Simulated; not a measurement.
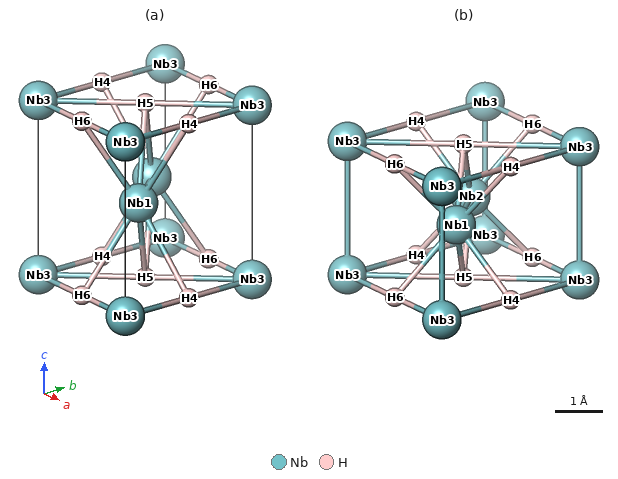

The structure of a crystal of NbH (a generated structure, set up in P6/mmm) (coarse preliminary run) before (left) and after (right) a relaxation, at one scale.

Style: ball-and-stick. Shown: the cell of the calculation, slightly off an axis.

Level of theory: DFT PBE, scalar-relativistic, plane waves, PAW. Settings: plane-wave cutoff 420 eV; k-point mesh 6 × 6 × 4; occupations gaussian; smearing width 0.1 eV; no spin polarisation; cell and atoms relaxed; force threshold 0.04 eV/Å; at most 70 steps.

Summarise the run.

Answer. The atoms keep their places relative to the cell (all moves are under 0.005 Å). The drawn cell changes as follows: a = b 4.576 → 4.972 Å (+8.7 %), c 3.795 → 2.903 Å (−23.5 %); the volume changes by −9.7 %. Among the contacts that change: Nb1–Nb1 3.795 → 2.903 Å, Nb1–H4 2.312 → 2.041 Å, Nb1–Nb2 2.642 → 2.871 Å, Nb3–H4 2.288 → 2.486 Å. Bond angles that change, for instance: Nb1–H5–Nb2 69.7° → 89.4°, Nb1–H5–Nb1 110.3° → 90.6°. The space group stays P6/mmm (No. 191). After 9 accepted moves (11 points after the start) the energy has fallen by 281 meV per atom. All forces vanish by symmetry, so only the cell relaxes. The pressure goes from −11.68 to −0.02 GPa. At 2 points the geometry stayed and the basis and grid were re-selected for the new cell (energy shift of 0.8 meV per atom at most each time). Cost: 30 s on 1 thread of Arm Neoverse V1 (shared host), peak memory 0.33 GiB.

Limits of the set-up: the k-point mesh may be coarse for a cell with partly filled bands.
